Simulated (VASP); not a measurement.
Consider AlN (slab).

```
Al N
1.0
     3.12601    0.00000    0.00000
    -1.56300    2.70720    0.00000
     0.00000    0.00000   18.00000
Al N
1 1
Direct
  0.33333 0.66667 0.50000
  0.66667 0.33333 0.50000
```

Method: Kohn-Sham DFT of a periodic cell, PBEsol, VASP PAW PBE potentials, recommended in VASP 6.6.1.

> What will maps of the valence pseudo-density and electron localisation function show?

Al–N (1.80 Å): ρ is about 0.79 e/Å³ halfway; the ELF peaks at about 0.90 between the atoms, as expected for a polar covalent bond.

> Does the calculation make it a metal, or give it a gap?

It is gapped, with a Kohn–Sham gap of 2.9 eV at the computed k-points, an upper bound to the gap of this method.

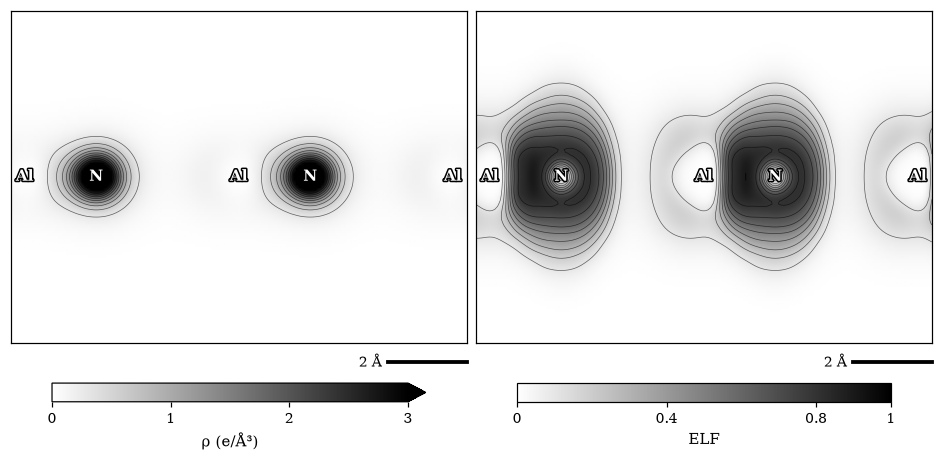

Computed valence pseudo-density and electron localisation function on the (110) plane of the calculation cell, a cut from vacuum to vacuum, in this order. 

In a PAW calculation such maps are meaningful between the atoms, not at the nuclei.

The PBEsol single point behind this (2 atoms in its input) took 33 s of wall time on one MPI rank of Intel Xeon 6975P-C (Granite Rapids). The command was `mpirun -np 1 vasp_std > vasp.out`. The host was shared with other jobs.
